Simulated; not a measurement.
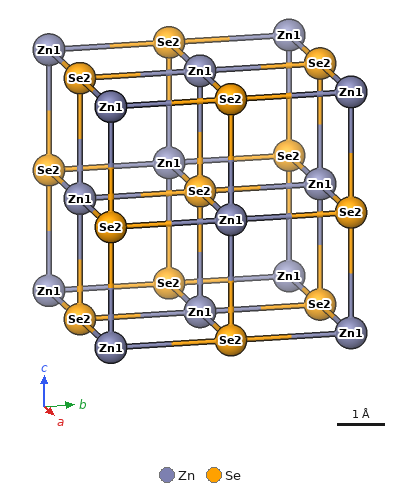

**Figure 1.** The structure as given in the input (ball-and-stick view of the cell 4 times as large as that of the calculation, set on its symmetry axes, seen slightly off an axis; atoms are numbered from 1 in the order of the input). Near neighbours in the crystal (not all of them lie inside the picture): Zn has 6 Se at 2.66 Å; Se has 6 Zn at 2.66 Å.

## ZnSe: one change and its effect

System: ZnSe (Fm-3m, 2 atoms in the cell).
Method of the first run: DFT, PBE, plane waves, PAW, no spin polarisation.

The structure was built on a prototype by a generator. The geometry comes from this level: r2SCAN. Text and figures count atoms from 1; the logs count them from 0 in places.

## Input file, the first run
```yaml
crystal:
  lattice:
    - [0.0, 2.6587577905, 2.6587577905]
    - [2.6587577905, 0.0, 2.6587577905]
    - [2.6587577905, 2.6587577905, 0.0]
  atoms:
    - { symbol: Zn, position: [0.0, 0.0, 0.0] }
    - { symbol: Se, position: [0.5, 0.5, 0.5] }
kpoints:
  mp_grid: { grid: [6, 6, 6] }
hamiltonian:
  xc: pbe
scf:
  occupations: { method: fermi_dirac, width: 0.02 }
  n_extra_bands: 4
output:
  forces: true
  stress: true
  eigenvalues: true
```

Launched with:
```bash
dft run input.yaml --threads 4 --pin off --max-ram 3686MiB --backend cpu --events-out ev --progress --plain --runs-dir out
```

Hardware: 4 threads of Arm Neoverse N1, 54 GiB of memory available, shared host.

## Output, shortened to warnings, some set-up lines, iterations and results (the first run)
```
Basis set: ecut = 420 eV, 725 PW (Γ), exchange–correlation on 54×54×54 points (8 copies of the dense FFT grid, shifted against one another)
Symmetry: 48 space group operations
k-points: 16 of 216
Initial density: superposition of atomic densities (neutral atoms: chi_scale 0, normalization atom), corrected by the library's trained network
[...]
SCF iter   1: F=—  HF=-8788.899482 eV  |F-HF|=—  |Δ(HF+E_count)|=         —  Δρ=2.23e-3  dr2=1.87e-3  ethr=1.77e-3  ⟨swp⟩=5.9  Hψ=1408  notcnv=0
SCF iter   2: F=—  HF=-8788.899339 eV  |F-HF|=—  |Δ(HF+E_count)|=   1.43e-4  Δρ=4.42e-4  dr2=4.21e-5  ethr=6.69e-6  ⟨swp⟩=2.3  Hψ=647  notcnv=0
SCF iter   3: F=—  HF=-8788.899329 eV  |F-HF|=—  |Δ(HF+E_count)|=   9.45e-6  Δρ=2.68e-4  dr2=1.19e-5  ethr=1.50e-7  ⟨swp⟩=2.0  Hψ=513  notcnv=0
SCF iter   4: F=—  HF=-8788.899340 eV  |F-HF|=—  |Δ(HF+E_count)|=   1.05e-5  Δρ=7.28e-5  dr2=1.77e-6  ethr=4.24e-8  ⟨swp⟩=2.1  Hψ=403  notcnv=0
SCF iter   5: F=—  HF=-8788.899341 eV  |F-HF|=—  |Δ(HF+E_count)|=   9.52e-7  Δρ=4.35e-5  dr2=3.31e-7  ethr=6.34e-9  ⟨swp⟩=2.0  Hψ=417  notcnv=0
SCF iter   6: F=-8788.899341 eV  HF=-8788.899341 eV  |F-HF|=1.61e-8  |Δ(HF+E_count)|=   6.46e-8  Δρ=5.66e-6  dr2=5.28e-9  ethr=3.57e-10  ⟨swp⟩=5.5  Hψ=1326  notcnv=0
SCF 1 converged in 6 iterations: F = -8788.899341 eV  dr2 = 5.28e-9
SCF converged after 6 iterations
Free energy (F): -8788.899341 eV
Harris-Foulkes:  -8788.899341 eV  (|F-HF|=1.61e-8)
Internal energy: -8788.898089 eV  (E = F + TS)
E sigma→0 (E₀):  -8788.898715 eV
Entropy (-TS):   -0.001251 eV (-0.626 meV/atom)
Fermi energy:    9.711385 eV
--- Per-component energies (eV) ---
  E_band       = -309.316135
  E_kinetic    = 250.241652
  E_local      = -3806.220823  (includes V_loc(G=0)·N_el)
  E_nonlocal   = 20.334967
  E_hartree    = 1779.011571
  E_xc         = -241.154848
  E_vxc        = -149.924183  (∫ρ·V_xc dr)
  E_paw        = -3741.396486  (= ΣΔE_a)
  E_vpaw       = -181.769026  (= ΣTr[D̂ρ^β])
  E_aug_tail   = -0.001011  (compensation charges beyond the density's cutoff)
  E_ewald      = -3049.713112
  E_smearing   = -0.001251  (= −TS)
  E_closure    = -0.000000  (closes the sum)
  Σ components = -8788.899341   (vs F -8788.899341, Δ=0.00e0)
--- Forces (eV/Å), atoms counted from 1 ---
  atom   1  Zn    -0.00000000     0.00000000     0.00000000
  atom   2  Se     0.00000000    -0.00000000     0.00000000
  max |Σ_I F_I| component: 2.01e-29 eV/Å
--- Stress (GPa, compression-positive) ---
        2.269275      -0.000000      -0.000000
       -0.000000       2.269275       0.000000
        0.000000       0.000000       2.269275
  P = ⅓ Tr σ = 2.2693 GPa (22.693 kbar)
```

The input of the second run differs as follows (lines with − go, lines with + come):
```diff
+  convergence: { dr2_threshold: 1.0e-12 }
+  max_iter: 93
```

Predict how the results change.

Both reach the same energy, so the change doesn't alter the result. The SCF takes 9 iterations against 6.

## Output, shortened to warnings, some set-up lines, iterations and results (the second run)
```
Basis set: ecut = 420 eV, 725 PW (Γ), exchange–correlation on 54×54×54 points (8 copies of the dense FFT grid, shifted against one another)
Symmetry: 48 space group operations
k-points: 16 of 216
Initial density: superposition of atomic densities (neutral atoms: chi_scale 0, normalization atom), corrected by the library's trained network
[...]
SCF iter   1: F=—  HF=-8788.899482 eV  |F-HF|=—  |Δ(HF+E_count)|=         —  Δρ=2.23e-3  dr2=1.87e-3  ethr=1.77e-3  ⟨swp⟩=5.9  Hψ=1408  notcnv=0
SCF iter   2: F=—  HF=-8788.899339 eV  |F-HF|=—  |Δ(HF+E_count)|=   1.43e-4  Δρ=4.42e-4  dr2=4.21e-5  ethr=6.69e-6  ⟨swp⟩=2.3  Hψ=647  notcnv=0
SCF iter   3: F=—  HF=-8788.899330 eV  |F-HF|=—  |Δ(HF+E_count)|=   8.67e-6  Δρ=2.68e-4  dr2=1.19e-5  ethr=1.50e-7  ⟨swp⟩=2.0  Hψ=513  notcnv=0
SCF iter   4: F=—  HF=-8788.899339 eV  |F-HF|=—  |Δ(HF+E_count)|=   8.56e-6  Δρ=7.28e-5  dr2=1.77e-6  ethr=4.24e-8  ⟨swp⟩=2.1  Hψ=403  notcnv=0
SCF iter   5: F=—  HF=-8788.899341 eV  |F-HF|=—  |Δ(HF+E_count)|=   2.09e-6  Δρ=4.35e-5  dr2=3.31e-7  ethr=6.33e-9  ⟨swp⟩=2.0  Hψ=417  notcnv=0
SCF iter   6: F=—  HF=-8788.899341 eV  |F-HF|=—  |Δ(HF+E_count)|=   6.44e-8  Δρ=5.65e-6  dr2=5.30e-9  ethr=1.18e-9  ⟨swp⟩=2.0  Hψ=401  notcnv=0
SCF iter   7: F=—  HF=-8788.899341 eV  |F-HF|=—  |Δ(HF+E_count)|=   1.91e-8  Δρ=1.31e-6  dr2=3.91e-10  ethr=1.89e-11  ⟨swp⟩=2.1  Hψ=449  notcnv=0
SCF iter   8: F=—  HF=-8788.899341 eV  |F-HF|=—  |Δ(HF+E_count)|=  3.64e-12  Δρ=2.09e-7  dr2=9.61e-12  ethr=1.40e-12  ⟨swp⟩=2.0  Hψ=493  notcnv=0
SCF iter   9: F=-8788.899341 eV  HF=-8788.899341 eV  |F-HF|=1.82e-12  |Δ(HF+E_count)|=  1.82e-12  Δρ=1.19e-8  dr2=3.26e-14  ethr=1.00e-12  ⟨swp⟩=5.2  Hψ=1246  notcnv=0
SCF 1 converged in 9 iterations: F = -8788.899341 eV  dr2 = 3.26e-14
SCF converged after 9 iterations
Free energy (F): -8788.899341 eV
Harris-Foulkes:  -8788.899341 eV  (|F-HF|=1.82e-12)
Internal energy: -8788.898089 eV  (E = F + TS)
E sigma→0 (E₀):  -8788.898715 eV
Entropy (-TS):   -0.001251 eV (-0.626 meV/atom)
Fermi energy:    9.711407 eV
--- Per-component energies (eV) ---
  E_band       = -309.314870
  E_kinetic    = 250.241683
  E_local      = -3806.219102  (includes V_loc(G=0)·N_el)
  E_nonlocal   = 20.335053
  E_hartree    = 1779.010102
  E_xc         = -241.154857
  E_vxc        = -149.924202  (∫ρ·V_xc dr)
  E_paw        = -3741.396845  (= ΣΔE_a)
  E_vpaw       = -181.767507  (= ΣTr[D̂ρ^β])
  E_aug_tail   = -0.001011  (compensation charges beyond the density's cutoff)
  E_ewald      = -3049.713112
  E_smearing   = -0.001251  (= −TS)
  E_closure    = 0.000000  (closes the sum)
  Σ components = -8788.899341   (vs F -8788.899341, Δ=0.00e0)
--- Forces (eV/Å), atoms counted from 1 ---
  atom   1  Zn    -0.00000000    -0.00000000    -0.00000000
  atom   2  Se     0.00000000    -0.00000000    -0.00000000
  max |Σ_I F_I| component: 1.97e-29 eV/Å
--- Stress (GPa, compression-positive) ---
        2.269278      -0.000000      -0.000000
       -0.000000       2.269278      -0.000000
        0.000000      -0.000000       2.269278
  P = ⅓ Tr σ = 2.2693 GPa (22.693 kbar)
```

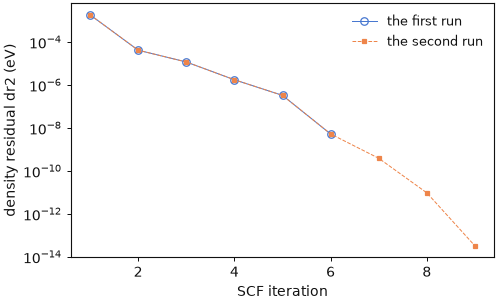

**Figure 2.** Convergence of the two runs: density residual dr2 against the SCF iteration. The first run takes 6 iterations in all, and the second run takes 9.

## The two runs side by side

```tsv
quantity	the first run	the second run
outcome	converged	converged
free energy per atom (eV)	−4394.4497	−4394.4497
energy per atom, smearing taken to zero (eV)	−4394.4494	−4394.4494
gap on the mesh (eV)	0.00	0.00
pressure (GPa)	2.27	2.27
largest force (eV/Å)	0.000	0.000
SCF iterations	6	9
irreducible k-points	16	16
plane waves at Γ	725	725
wall time (shared host)	0.79 s	0.91 s
```
